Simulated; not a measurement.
```
Si N
1.0
     6.43124    0.00000    0.00000
     0.00000    6.43124    0.00000
     0.00000    0.00000    6.43124
Si N
12 16
Cartesian
  5.6273 0.0000 1.6078
  2.4117 3.2156 4.8234
  1.6078 5.6273 0.0000
  4.8234 2.4117 3.2156
  0.8039 3.2156 1.6078
  4.0195 0.0000 4.8234
  1.6078 0.8039 3.2156
  4.8234 4.0195 0.0000
  0.0000 1.6078 5.6273
  3.2156 4.8234 2.4117
  3.2156 1.6078 0.8039
  0.0000 4.8234 4.0195
  1.8020 1.8020 1.8020
  5.0177 5.0177 5.0177
  0.1942 6.2370 3.0214
  3.4098 3.0214 6.2370
  4.6292 1.4136 1.8020
  1.4136 4.6292 5.0177
  3.0214 0.1942 6.2370
  6.2370 3.4098 3.0214
  1.8020 4.6292 1.4136
  5.0177 1.4136 4.6292
  0.1942 0.1942 0.1942
  3.4098 3.4098 3.4098
  1.4136 1.8020 4.6292
  4.6292 5.0177 1.4136
  6.2370 3.0214 0.1942
  3.0214 6.2370 3.4098
```

Space group I-43d; computed pressure about 7 GPa in this cell.

All numbers below come from DFT, PBE, plane-wave PAW, default files, scalar-relativistic, frozen cores.

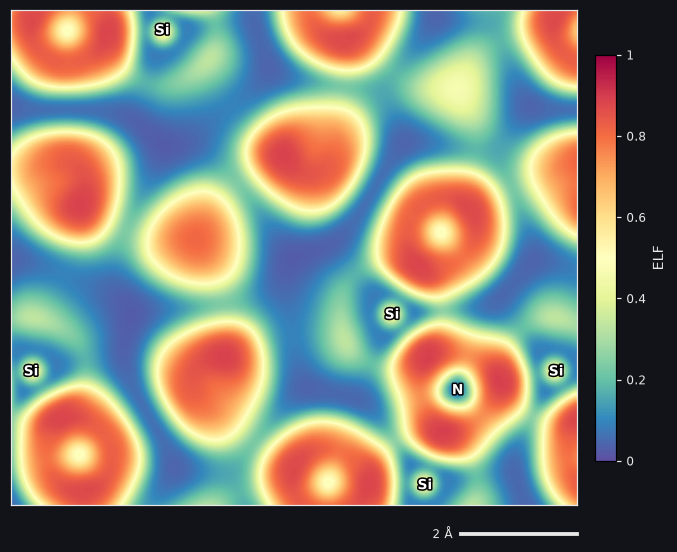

Si3N4. Electron localisation function on the (111) plane of the conventional cell.

Core electrons are frozen (PAW), and the valence fields are smoothed inside the atomic spheres.

Read the bonding off the picture.

Atoms in the plane: Si and N.
Atoms just off the plane (Si, 0.9 Å away and N, 0.4 Å away) can leave unmarked features too.
Si–N (1.74 Å): the ELF peaks at about 0.90 between the atoms: a polar covalent bond.

Run time: the run behind this (14 atoms in its input) took 7.2 s of wall time on 4 threads of Intel Xeon Platinum 8488C (Sapphire Rapids), with a peak memory of 0.53 GiB. Launch command: `dft run input.yaml --threads 4 --pin off --max-ram 8192MiB --backend cpu --events-out ev --progress --plain --runs-dir out`. The host was shared, so the time is rough. The program was a development build.
